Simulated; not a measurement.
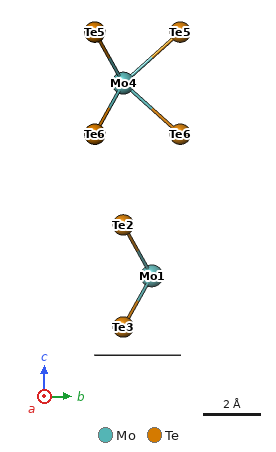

A slab of composition Te$_{2}$Mo, before the relaxation. Style: ball-and-stick. Shown: the 2 × 1 repeat of the cell, outlined in the plane, without the vacuum, along the a axis.

The calculation used an electronic-structure code, DFT, r2SCAN+rVV10, plane waves, PAW.

The input:
```yaml
crystal:
  lattice:
    - [3.5055246691, 0.0, 0.0]
    - [-1.7527623346, 3.0358734171, 0.0]
    - [0.0, 0.0, 45.5343651168]
  atoms:
    - { symbol: Mo, position: [0.3333333333, 0.6666666667, 0.2322427441] }
    - { symbol: Te, position: [0.6666666667, 0.3333333333, 0.2720356102] }
    - { symbol: Te, position: [0.6666666667, 0.3333333333, 0.1923517938] }
    - { symbol: Mo, position: [0.6666666667, 0.3333333333, 0.3827281554] }
    - { symbol: Te, position: [0.0, 0.0, 0.4225551471] }
    - { symbol: Te, position: [0.0, 0.0, 0.3428470898] }
  periodic: [true, true, false]
kpoints:
  mp_grid: { grid: [12, 12, 1] }
hamiltonian:
  xc: r2scan
  dispersion: rvv10
scf:
  occupations: { method: fermi_dirac, width: 0.02 }
relax:
  f_tol: 0.005
  cell: {}
```

Launched with:
```bash
dft run input.yaml --threads 4 --pin off --max-ram 5529MiB --backend cpu --events-out ev --progress --plain --runs-dir out
```

Predict the outcome.

Answer. Over 4 accepted moves (6 points after the start) the energy falls by 47.3 meV per cell of the calculation. The largest force component goes from 0.27 to 0.0031 eV/Å. The line search rejected the trial step at point 1 of the run, counted from 0. At 1 point the geometry stayed and the basis and grid were re-selected for the new cell (energy shift of 0.7 meV per cell of the calculation at most each time). The largest moves relative to the cell and the layer's centre, 0.16 Å, are those of Te2 and Te6. Te6 goes along the normal (+c). By element the largest moves are Te 0.16 Å, Mo 0.14 Å. In the plane the drawn cell goes a 7.011 → 7.084 Å (+1.0 %), b 3.506 → 3.542 Å (+1.0 %). The run took 4.8 min on 4 threads of Arm Neoverse V2, with other jobs on the host, peak memory 2.3 GiB.

Final geometry:

```
CELL_PARAMETERS angstrom
3.54220 0.00000 0.00000
-1.77110 3.06764 0.00000
0.00000 0.00000 45.53437
ATOMIC_POSITIONS crystal
Mo 0.33333 0.66667 0.22917
Te 0.66667 0.33333 0.26856
Te 0.66667 0.33333 0.18978
Mo 0.66667 0.33333 0.38577
Te 0.00000 0.00000 0.42513
Te 0.00000 0.00000 0.34635
```

After the run, drawn alike:

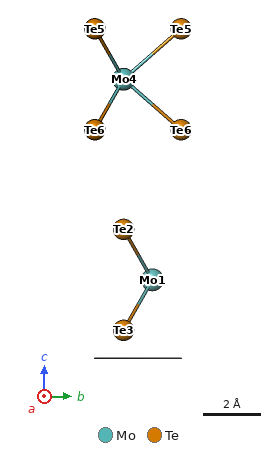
